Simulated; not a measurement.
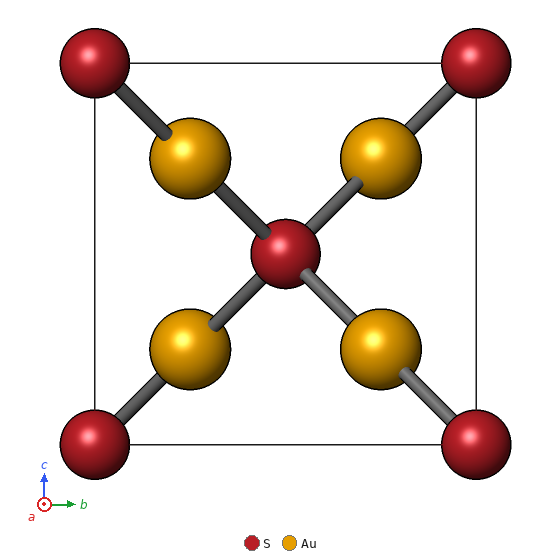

The figure gives a ball-and-stick picture of the atoms, viewed along the a axis. The edges of the conventional unit cell are marked.

Cell constants: a = 5.329 Å, b = 5.329 Å, c = 5.329 Å, α = 90.00°, β = 90.00°, γ = 90.00°.

The composition is Au2S.

What are the neighbours of Au?

Each Au has two S in a linear arrangement at about 2.3 Å.

How many neighbours does S have, and of what kind?

Each S has four Au in a tetrahedral arrangement at about 2.3 Å.

Is the bonded network molecular, chain-like, layered or three-dimensional?

The bonds build a three-dimensional framework.

It goes back to a structure as deposited in the Crystallography Open Database. Earlier steps of the study, as a rule a relaxation of our own, may have changed the cell and positions, so they can lie some per cent off the listed ones. It was run through an electronic-structure code as a DFT input.

Timing: the run behind this (6 atoms in its input) took 2.1 min (wall time) on one thread of Intel Xeon at 2.7 GHz, with a peak memory of 1.3 GiB. The host was shared with other jobs. The program was a development build.
